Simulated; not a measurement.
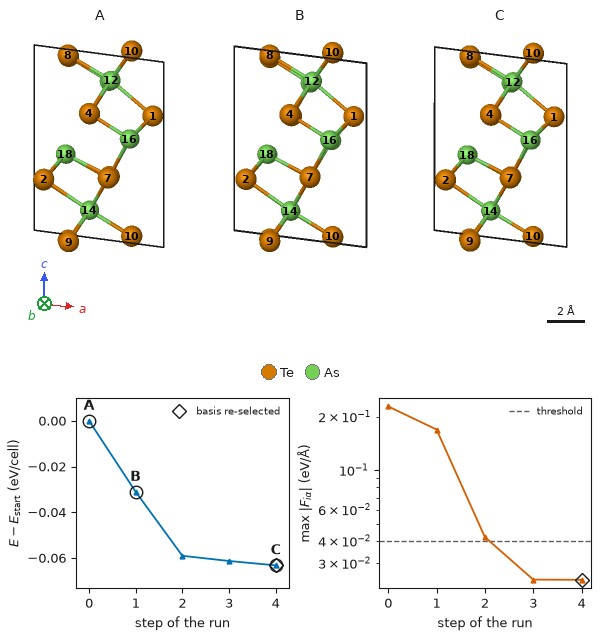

Frames of a relaxation of solid Te₁₁As₈ (a generated structure, set up in P1) (coarse preliminary run), marked on the history of the run. The picture is a ball-and-stick view of the cell of the calculation, seen along the b axis.

Case: 1 of 12 Te atoms taken out at random, relaxed further on a centred mesh.

Method: DFT PBE, scalar-relativistic, plane waves, PAW.

Input file:
```yaml
crystal:
  lattice:
    - [-7.2280473602, -2.0485371475, 0.1713246693]
    - [0.0054090091, 8.1740470687, -0.0085500992]
    - [1.1134632563, 0.0112552436, -10.1933054219]
  atoms:
    - { symbol: Te, position: [0.9153252977, 0.4772183768, 0.7018763902] }
    - { symbol: Te, position: [0.0733173932, 0.0208287671, 0.2823239007] }
    - { symbol: Te, position: [0.0709872992, 0.5171961164, 0.2771496487] }
    - { symbol: Te, position: [0.4253523313, 0.1083214574, 0.6704864886] }
    - { symbol: Te, position: [0.4280230749, 0.6053009089, 0.6675262611] }
    - { symbol: Te, position: [0.5801913799, 0.3965824756, 0.3440214803] }
    - { symbol: Te, position: [0.5702996874, 0.892846223, 0.3342914947] }
    - { symbol: Te, position: [0.2608854932, 0.3140670036, 0.9708212578] }
    - { symbol: Te, position: [0.2657610056, 0.8171055717, 0.9620835949] }
    - { symbol: Te, position: [0.7512094861, 0.1903024934, 0.0363240438] }
    - { symbol: Te, position: [0.7541025255, 0.6864667264, 0.0385434831] }
    - { symbol: As, position: [0.5927825613, 0.3972015167, 0.8641040769] }
    - { symbol: As, position: [0.5786448205, 0.8949275016, 0.8572917825] }
    - { symbol: As, position: [0.4262293801, 0.1112841997, 0.1467830342] }
    - { symbol: As, position: [0.4272098693, 0.6038400355, 0.1480025458] }
    - { symbol: As, position: [0.7337191495, 0.1878626242, 0.5611115524] }
    - { symbol: As, position: [0.7394330914, 0.6789200165, 0.5611356637] }
    - { symbol: As, position: [0.2395735068, 0.3144908777, 0.4336091786] }
    - { symbol: As, position: [0.2451055846, 0.8128643287, 0.4327889314] }
  symmetry: { detect: false }
basis:
  ecutwfc: 420
kpoints:
  mp_grid: { grid: [3, 3, 2] }
hamiltonian:
  xc: pbe
scf:
  occupations: { method: gaussian, width: 0.1 }
  lower_state_search: "off"
output:
  forces: true
  stress: true
  eigenvalues: true
relax:
  adjacent_minimum: "off"
  f_tol: 0.04
  max_steps: 25
  cell: { stress_tol: 0.3 }
```

Run as
```bash
dft run input.yaml --threads 4 --pin off --max-ram 9216MiB --backend cpu --events-out ev --progress --plain --runs-dir out
```

> What happens along the run?

The largest move relative to the cell is that of Te3, 0.11 Å along [3 1 1]. Largest moves by element: Te 0.11 Å, As 0.10 Å. Cell: a 7.515 → 7.666 Å (+2.0 %), b 8.174 → 8.272 Å (+1.2 %), c 10.254 → 10.145 Å (−1.1 %), β 97.3° → 96.9°, γ 105.9° → 105.7°. Volume +2.3 %. Among the contacts that change: Te6–As16 3.099 → 3.032 Å, Te6–As15 2.948 → 3.008 Å, Te9–As14 2.946 → 2.897 Å, Te1–As12 3.037 → 2.997 Å. Bond angles that change, for instance: As14–Te8–As15 89.3° → 93.3°, Te8–As15–Te9 89.5° → 92.6°, Te2–As18–Te3 95.1° → 97.7°. The space group stays P1 (No. 1). The energy falls by 63.2 meV per cell of the calculation in 3 accepted moves (4 points after the start). The largest force component goes from 0.23 to 0.024 eV/Å. Pressure: 0.12 GPa at the start and 0.01 GPa at the end. At 1 point the geometry stayed and the basis and grid were re-selected for the new cell (energy shift of 1.9 meV per cell of the calculation at most each time). Energy changes below include the shifts from bases selected anew. From step 0 to 1: Te3 moves most (0.15 Å), volume +2.9 %, energy −31.1 meV per cell of the calculation. From step 1 to 4: Te5 moves most (0.07 Å), volume −0.6 %, energy −32.1 meV per cell of the calculation.

```
step  E − E(0), meV/atom  largest force component, eV/Å  pressure, GPa  volume, Å³/atom                      note
   0                0.00                         0.2282           0.12           31.610                          
   1               -1.64                         0.1692           0.02           32.530                          
   2               -3.11                         0.0420          -0.05           32.363                          
   3               -3.23                         0.0242           0.01           32.347                          
   4               -3.33                         0.0241           0.01           32.347  same geometry, new basis
```

Timing: the PBE cell relaxation behind this (19 atoms in its input) needed 84 s of wall time on 4 threads of Intel Xeon 6975P-C (Granite Rapids), with a peak memory of 2.7 GiB. The host was shared, and the program was a development build.
